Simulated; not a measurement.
# Run report: Ti, single-point calculation (part 2 of 2)

Continued. System: Ti (slab, 5 atoms in the cell). Method: DFT, PBE, all-electron LAPW, scalar-relativistic, no spin polarisation; 13×13×1 k-mesh, Fermi–Dirac smearing of 0.05 eV.

## File dos.tsv
```
# E-E_F[eV]	g_bin_mean(E)[states/eV]	N(E)
# format = dft-dos/2
# fermi_ev = 4.043854
# fermi_mp_grid = 13 13 1
# fermi_mp_shift = 0 0 0
# tetrahedron_fermi_ev = 4.037189
# g_bin_mean(E): the states in a bin one row spacing wide, centred on E, divided by that spacing. States that the method places at a single energy (under output.dos.method: tetrahedron, those of a tetrahedron whose four corners have one energy) are counted whole in the row whose bin holds that energy (on the edge of two bins, in the lower row). The sum of g_bin_mean over a run of rows, times the row spacing, is the number of states from half a spacing under the first of them to half a spacing over the last (a plain sum, not the trapezoid rule).
-14.000000	0.000000e0	4.000000e1
-13.800000	0.000000e0	4.000000e1
-13.600000	0.000000e0	4.000000e1
-13.400000	0.000000e0	4.000000e1
-13.200000	0.000000e0	4.000000e1
-13.000000	0.000000e0	4.000000e1
-12.800000	0.000000e0	4.000000e1
-12.600000	0.000000e0	4.000000e1
-12.400000	0.000000e0	4.000000e1
-12.200000	0.000000e0	4.000000e1
-12.000000	0.000000e0	4.000000e1
-11.800000	0.000000e0	4.000000e1
-11.600000	0.000000e0	4.000000e1
-11.400000	0.000000e0	4.000000e1
-11.200000	0.000000e0	4.000000e1
-11.000000	0.000000e0	4.000000e1
-10.800000	0.000000e0	4.000000e1
-10.600000	0.000000e0	4.000000e1
-10.400000	0.000000e0	4.000000e1
-10.200000	0.000000e0	4.000000e1
-10.000000	0.000000e0	4.000000e1
-9.800000	0.000000e0	4.000000e1
-9.600000	0.000000e0	4.000000e1
-9.400000	0.000000e0	4.000000e1
-9.200000	0.000000e0	4.000000e1
-9.000000	0.000000e0	4.000000e1
-8.800000	0.000000e0	4.000000e1
-8.600000	0.000000e0	4.000000e1
-8.400000	0.000000e0	4.000000e1
-8.200000	0.000000e0	4.000000e1
-8.000000	0.000000e0	4.000000e1
-7.800000	0.000000e0	4.000000e1
-7.600000	0.000000e0	4.000000e1
-7.400000	0.000000e0	4.000000e1
-7.200000	0.000000e0	4.000000e1
-7.000000	0.000000e0	4.000000e1
-6.800000	0.000000e0	4.000000e1
-6.600000	0.000000e0	4.000000e1
-6.400000	0.000000e0	4.000000e1
-6.200000	0.000000e0	4.000000e1
-6.000000	0.000000e0	4.000000e1
-5.800000	2.185482e-1	4.001301e1
-5.600000	2.583047e-1	4.006830e1
-5.400000	2.911372e-1	4.012483e1
-5.200000	3.332494e-1	4.018092e1
-5.000000	5.872122e-1	4.028145e1
-4.800000	6.073402e-1	4.039740e1
-4.600000	6.108302e-1	4.052043e1
-4.400000	6.420064e-1	4.064439e1
-4.200000	8.081266e-1	4.077846e1
-4.000000	1.001660e0	4.097128e1
-3.800000	1.077548e0	4.117760e1
-3.600000	1.132721e0	4.139829e1
-3.400000	1.238188e0	4.163454e1
-3.200000	1.625823e0	4.191090e1
-3.000000	1.875189e0	4.226728e1
-2.800000	2.273619e0	4.267380e1
-2.600000	3.578269e0	4.322184e1
-2.400000	4.274517e0	4.409343e1
-2.200000	4.528574e0	4.494346e1
-2.000000	5.996491e0	4.587502e1
-1.800000	6.771274e0	4.728685e1
-1.600000	6.000477e0	4.867312e1
-1.400000	4.674575e0	4.957968e1
-1.200000	4.061675e0	5.049179e1
-1.000000	9.194960e0	5.215195e1
-0.800000	1.049010e1	5.352964e1
-0.600000	8.280608e0	5.572861e1
-0.400000	5.117239e0	5.686631e1
-0.200000	7.529388e0	5.824921e1
0.000000	9.814895e0	6.005660e1
0.200000	1.040343e1	6.212212e1
0.400000	1.220708e1	6.421180e1
0.600000	8.730150e0	6.642077e1
0.800000	1.409164e1	6.866195e1
1.000000	9.474441e0	7.117689e1
1.200000	1.104745e1	7.320363e1
1.400000	5.924422e0	7.485332e1
1.600000	9.746496e0	7.630563e1
1.800000	5.586188e0	7.807176e1
2.000000	4.001880e0	7.878936e1
2.200000	6.276305e0	7.992419e1
2.400000	6.341004e0	8.100692e1
2.600000	4.149216e0	8.224977e1
2.800000	2.781140e0	8.287977e1
3.000000	3.093583e0	8.354028e1
3.200000	1.251026e0	8.394880e1
3.400000	0.000000e0	8.400000e1
3.600000	0.000000e0	8.400000e1
3.800000	0.000000e0	8.400000e1
4.000000	0.000000e0	8.400000e1
4.200000	0.000000e0	8.400000e1
4.400000	0.000000e0	8.400000e1
4.600000	0.000000e0	8.400000e1
4.800000	0.000000e0	8.400000e1
5.000000	0.000000e0	8.400000e1
5.200000	0.000000e0	8.400000e1
5.400000	0.000000e0	8.400000e1
5.600000	0.000000e0	8.400000e1
5.800000	0.000000e0	8.400000e1
6.000000	0.000000e0	8.400000e1
6.200000	0.000000e0	8.400000e1
6.400000	0.000000e0	8.400000e1
6.600000	0.000000e0	8.400000e1
6.800000	0.000000e0	8.400000e1
7.000000	0.000000e0	8.400000e1
7.200000	0.000000e0	8.400000e1
7.400000	0.000000e0	8.400000e1
7.600000	0.000000e0	8.400000e1
7.800000	0.000000e0	8.400000e1
8.000000	0.000000e0	8.400000e1
```

## File populations.tsv
```
# site	symbol	l	j	q
# orbitals = lowdin
# n_electrons = 110.000000
# spilling = 0.005684
# projection_atom_Ti: 1s2 2s2 2p6 3s2 3p6 3d2 4s2
0	Ti	0_1S	-	1.999984
0	Ti	0_2S	-	1.999052
0	Ti	0_3S	-	1.974928
0	Ti	0_4S	-	0.976056
0	Ti	1_2P	-	5.999982
0	Ti	1_3P	-	5.990354
0	Ti	2_3D	-	2.935126
1	Ti	0_1S	-	1.999978
1	Ti	0_2S	-	1.998707
1	Ti	0_3S	-	1.965990
1	Ti	0_4S	-	0.911402
1	Ti	1_2P	-	5.999981
1	Ti	1_3P	-	5.990600
1	Ti	2_3D	-	2.997681
2	Ti	0_1S	-	1.999977
2	Ti	0_2S	-	1.998692
2	Ti	0_3S	-	1.965677
2	Ti	0_4S	-	0.918762
2	Ti	1_2P	-	5.999980
2	Ti	1_3P	-	5.990026
2	Ti	2_3D	-	3.022038
3	Ti	0_1S	-	1.999978
3	Ti	0_2S	-	1.998707
3	Ti	0_3S	-	1.965990
3	Ti	0_4S	-	0.911404
3	Ti	1_2P	-	5.999981
3	Ti	1_3P	-	5.990600
3	Ti	2_3D	-	2.997675
4	Ti	0_1S	-	1.999984
4	Ti	0_2S	-	1.999052
4	Ti	0_3S	-	1.974928
4	Ti	0_4S	-	0.976057
4	Ti	1_2P	-	5.999982
4	Ti	1_3P	-	5.990354
4	Ti	2_3D	-	2.935072
```

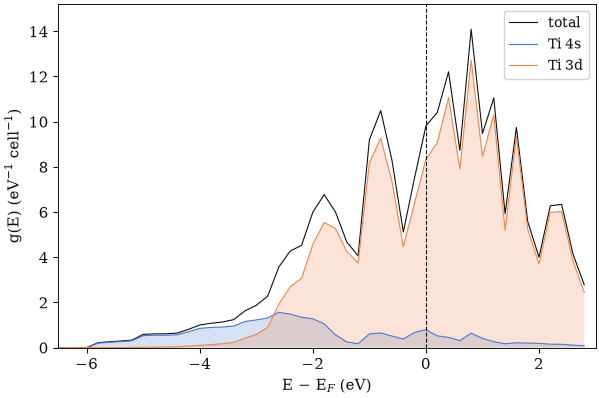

Figure 1. Density of states (projected on atomic shells), with energies from the Fermi level. There are states at the Fermi level: a metal at this level of theory.

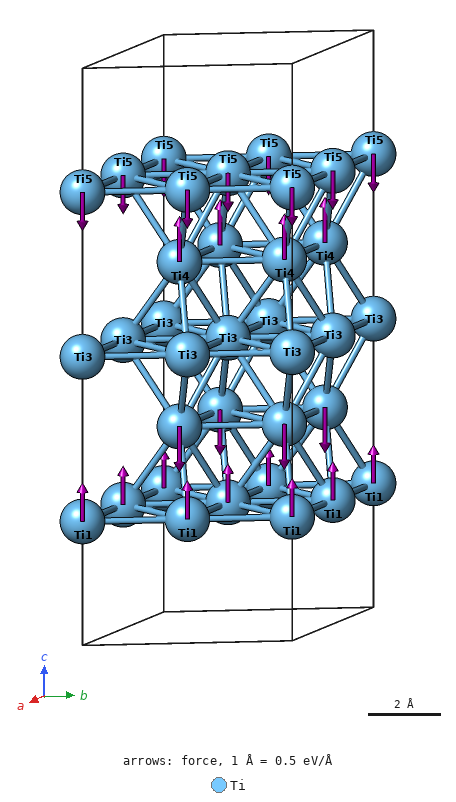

Figure 2. Forces on the atoms as pink arrows (ball-and-stick view of the 2 × 2 repeat of the cell, with the vacuum cut short, seen slightly off an axis; atoms are numbered from 1 in the order of the input). The largest act on Ti2, Ti4 (0.65 eV/Å); Ti1, Ti5 (0.55 eV/Å). The geometry is not a stationary point of this energy.

The run was set up as follows.

## The input
```yaml
crystal:
  lattice:
    - [2.9399472392, 0.0, 0.0]
    - [-1.4699736196, 2.5460689949, 0.0]
    - [0.0, 0.0, 25.2957]
  atoms:
    - { symbol: Ti, position: [0.0, 0.0, 0.3162585134] }
    - { symbol: Ti, position: [0.333333334, 0.666666666, 0.4081292569] }
    - { symbol: Ti, position: [0.0, 0.0, 0.4999999997] }
    - { symbol: Ti, position: [0.333333334, 0.666666666, 0.5918707431] }
    - { symbol: Ti, position: [0.0, 0.0, 0.6837414866] }
kpoints:
  mp_grid: { grid: [13, 13, 1] }
scf:
  occupations: { method: fermi_dirac, width: 0.05 }
hamiltonian:
  xc: pbe
  pseudopotentials: { kind: all_electron, lapw: { basis_error: 0.001 } }
output:
  forces: true
  stress: true
  eigenvalues: true
  populations: true
  dos: { projected: true, de: 0.2, e_range: [-14, 8] }
efield:
  axis: 3
  amplitude: 0
  dipole_correction: true
```

Command:
```bash
dft run input.yaml --threads 2 --pin off --max-ram 4096MiB --backend cpu --events-out ev --progress --plain --runs-dir out
```

## Results in brief

| quantity | value |
| --- | --- |
| outcome | converged |
| electrons in bands | 60 |
| free energy | −116164.7344 eV |
| Fermi energy | 4.044 eV |
| electronic character | metal |
| largest force (length of the vector) | 0.652 eV/Å |
| hardware | 2 threads of Intel Xeon (Granite Rapids), 64 GiB of memory available, shared host |
| wall time | 22 s (CPU time 42 s) |
| peak memory | 0.53 GiB |
